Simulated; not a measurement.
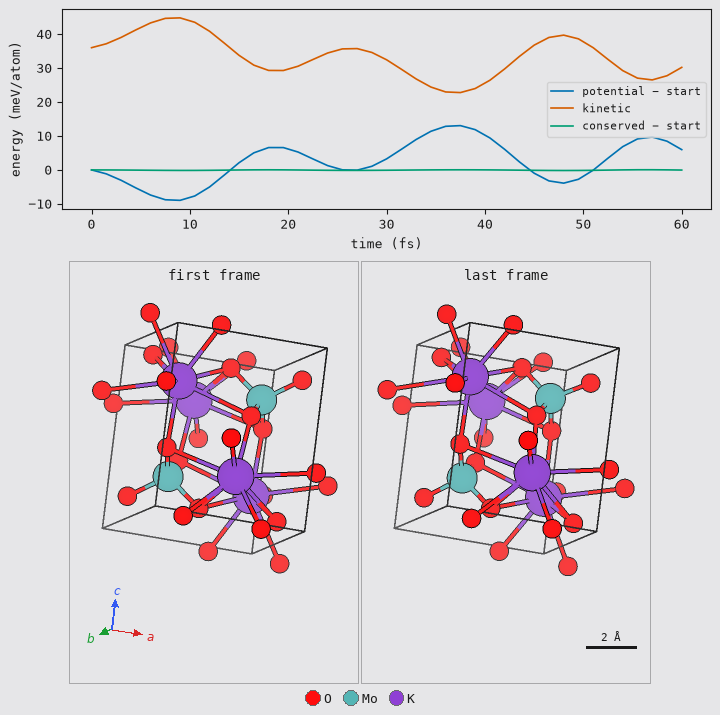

A Born-Oppenheimer molecular dynamics run of a 14-atom cell of K2MoO4, 60 fs long. The picture is a ball-and-stick view of the reduced simulation cell, seen from a free direction. Bonds to atoms that aren't drawn are left out. Lengths and directions refer to the drawn axes.

Level of theory: DFT, PAW plane waves, PBEsol. Run with plane-wave cutoff 420 eV; k-point mesh 3 × 3 × 2; Fermi-Dirac smearing 0.1 eV; Nosé-Hoover thermostat (NVT); set temperature 300 K; time step 1.5 fs.

Input
```yaml
crystal:
  lattice:
    - [0.0, 6.167464, 0.0]
    - [6.258385, -3.083732, 0.0]
    - [3.3432, 0.0, -6.866746]
  atoms:
    - { symbol: O, position: [0.336, 0.672, 0.623] }
    - { symbol: O, position: [0.664, 0.328, 0.377] }
    - { symbol: Mo, position: [0.1755, 0.351, 0.7725] }
    - { symbol: Mo, position: [0.8245, 0.649, 0.2275] }
    - { symbol: O, position: [0.084, 0.168, 0.649] }
    - { symbol: O, position: [0.916, 0.832, 0.351] }
    - { symbol: O, position: [0.38, 0.282, 0.926] }
    - { symbol: O, position: [0.098, 0.718, 0.074] }
    - { symbol: O, position: [0.62, 0.718, 0.074] }
    - { symbol: O, position: [0.902, 0.282, 0.926] }
    - { symbol: K, position: [0.846, 0.692, 0.741] }
    - { symbol: K, position: [0.154, 0.308, 0.259] }
    - { symbol: K, position: [0.51, 0.02, 0.765] }
    - { symbol: K, position: [0.49, 0.98, 0.235] }
kpoints:
  mp_grid: { grid: [3, 3, 2] }
magnetization:
  spin_polarized: false
scf:
  occupations: { method: fermi_dirac, width: 0.1 }
hamiltonian:
  pseudopotentials: { kind: paw }
  xc: pbesol
basis:
  ecutwfc: 420
md:
  timestep: 1.5
  n_steps: 40
  ensemble: nvt_nose_hoover
  temperature: 300.0
  initial_velocities: maxwell_boltzmann
  seed: 981807
```

Launched with:
```bash
dft run input.yaml --threads 2 --pin off --max-ram 2560MiB --backend cpu --events-out ev --progress --plain --runs-dir out
```

How well is the energy conserved, and can the run be trusted?

The conserved quantity stays between −0.17 and 0.049 meV per atom of its start. A straight-line fit has a slope that amounts to +0.028 meV per atom over 60 fs (under 0.1 % of the mean kinetic energy), and the ripple about it is 1.1 % of the kinetic energy's fluctuation. With a drift under 2 % and a ripple under 7 %, the integration is accurate. The mean temperature in the second half is 252 K (standard deviation 44 K). The potential energy in the second half lies on average 5.6 meV per atom above the first frame.

The run took about 8 core-minutes on a shared host.
